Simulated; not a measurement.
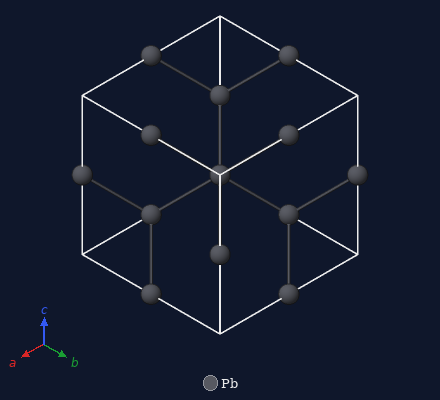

Pb (Fd-3m, No. 227): the geometry relaxed with the program, DFT, RPBE, plane waves (420 eV) with PAW, scalar-relativistic; the starting structure was generated, so it need not be a known form of this composition.

```yaml
crystal:
  lattice:
    - [7.16994, 0.00000, 0.00000]
    - [0.00000, 7.16994, 0.00000]
    - [0.00000, 0.00000, 7.16994]
  atoms:
    - { symbol: Pb, position: [0.75000, 0.75000, 0.75000] }
    - { symbol: Pb, position: [0.00000, 0.50000, 0.00000] }
    - { symbol: Pb, position: [0.75000, 0.25000, 0.25000] }
    - { symbol: Pb, position: [0.00000, 0.00000, 0.50000] }
    - { symbol: Pb, position: [0.25000, 0.75000, 0.25000] }
    - { symbol: Pb, position: [0.50000, 0.50000, 0.50000] }
    - { symbol: Pb, position: [0.25000, 0.25000, 0.75000] }
    - { symbol: Pb, position: [0.50000, 0.00000, 0.00000] }
```

Question: What will a HAADF-like image along [111] show? The image is simulated as a sum over atoms of Z^1.6, blurred by a 1.30 Å probe (no channelling). The probe carries 15 % of its weight in a tail 2.5 times as wide. A slight drift and the speckle of an amorphous layer were added.

Answer: The columns repeat on a hexagonal net with a repeat of 2.93 Å (plane group p6mm). All columns are alike (Pb). The shortest distance between visible columns is 2.93 Å in projection. Along the beam the structure repeats every 12.42 Å (by the cell; the image doesn't show it).

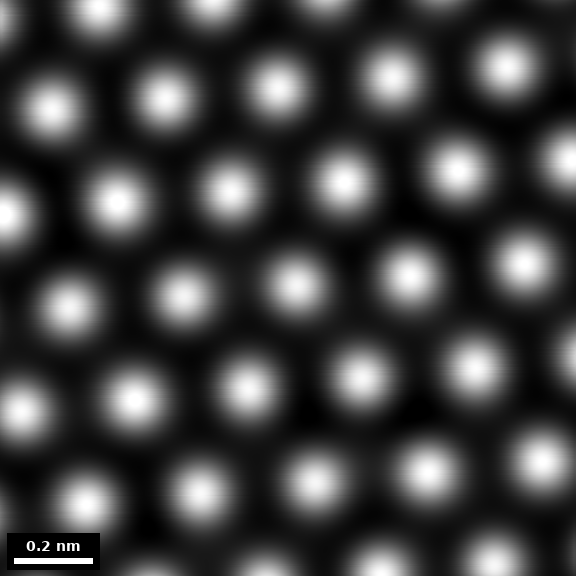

The simulated image.

Timing: the RPBE relaxation behind this (2 atoms in its input) needed 4.9 s (wall time) on 2 threads of Arm Neoverse V2. The host was shared, so the time is rough. The program was a development build.
